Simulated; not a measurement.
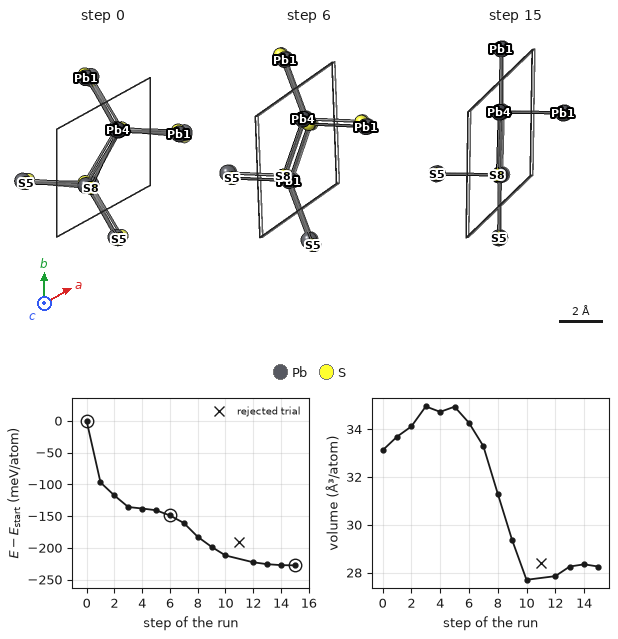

Frames of a relaxation of crystalline PbS (a generated structure, set up in P1) (coarse preliminary run), marked on the history of the run. The picture is a ball-and-stick view of the cell of the calculation, reduced to other axes, seen along the c axis. Lengths and directions refer to the drawn axes.

These are results of DFT PBE, scalar-relativistic, plane waves, PAW, not measurements. (plane-wave cutoff 420 eV; k-point mesh 3 × 3 × 1; occupations gaussian; smearing width 0.1 eV; no spin polarisation; cell and atoms relaxed; force threshold 0.025 eV/Å; at most 60 steps)

What happens along the run?

Answer. The run was cut off at its time limit before the program reported convergence, but its last step already meets the force threshold: the largest component is 0.0075 eV/Å against 0.025 eV/Å. The pressure is within 0.01 GPa of its target. Over 14 accepted moves (15 points after the start) the energy falls by 227 meV per atom. Largest force component: 1.7 eV/Å at the start, 0.0075 eV/Å at the end. The pressure goes from 1.46 to 0.01 GPa. The line search rejected the trial step at point 11 of the run, counted from 0. An S atom moves most relative to the cell: 0.68 Å in a general direction near [−3 1 1]. By element the largest moves are S 0.68 Å, Pb 0.58 Å. The volume changes by −14.7 %, with a 4.988 → 4.172 Å (−16.4 %), b 5.039 → 5.893 Å (+16.9 %), c 12.044 → 12.981 Å (+7.8 %), α 89.7° → 90.0°, β 89.1° → 90.0°, γ 61.1° → 45.1°. Some distances before and after: Pb–S 5.946 → 3.021 Å, Pb–S 5.829 → 3.018 Å, Pb–S 5.797 → 3.022 Å, Pb–S 5.628 → 3.023 Å. New near contacts form: Pb–S (5.63 → 3.02 Å), Pb–S (5.80 → 3.02 Å), Pb–S (5.83 → 3.02 Å), Pb–S (5.95 → 3.02 Å). Near contacts open: Pb–S (2.72 → 3.67 Å). Bond angles that change, for instance: S–Pb–S 115.3° → 163.6°, Pb–S–Pb 115.3° → 163.6°, Pb–S–Pb 118.5° → 163.6°. The space group stays P1 (No. 1). From step 0 to 6: S atoms move most (0.52 Å), volume +3.5 %, energy −149 meV per atom. From step 6 to 15: S atoms move most (0.49 Å), volume −17.5 %, energy −78.5 meV per atom.

```
step  E − E(0), meV/atom  largest force component, eV/Å  pressure, GPa  volume, Å³/atom      note
   0                0.00                         1.6894           1.46           33.118          
   1              -96.93                         0.3366           0.04           33.686          
   2             -117.47                         0.3793           0.08           34.117          
   3             -135.62                         0.1318          -0.30           34.953          
   4             -138.00                         0.0285           0.05           34.725          
   5             -140.70                         0.0250          -0.37           34.941          
   6             -148.96                         0.1535          -0.39           34.268          
   7             -160.74                         0.1856          -0.79           33.294          
   8             -182.49                         0.3106          -1.09           31.310          
   9             -198.35                         0.3944           0.64           29.368          
  10             -211.90                         0.1947           1.22           27.704          
  11             -190.39                         0.6586          -0.45           28.415  rejected
  12             -222.64                         0.0880           0.58           27.856          
  13             -225.61                         0.0590           0.16           28.258          
  14             -227.12                         0.0117          -0.20           28.351          
  15             -227.47                         0.0075           0.01           28.257
```

Run time: the PBE cell relaxation behind this (8 atoms in its input) was stopped at its time limit after 1.8 min of wall time on one thread of Arm Neoverse V2, with a peak memory of 0.44 GiB. Command: `dft run input.yaml --threads 1 --pin off --max-ram 2560MiB --backend cpu --events-out ev --progress --plain --runs-dir out`. The host was shared, and the program was a development build.
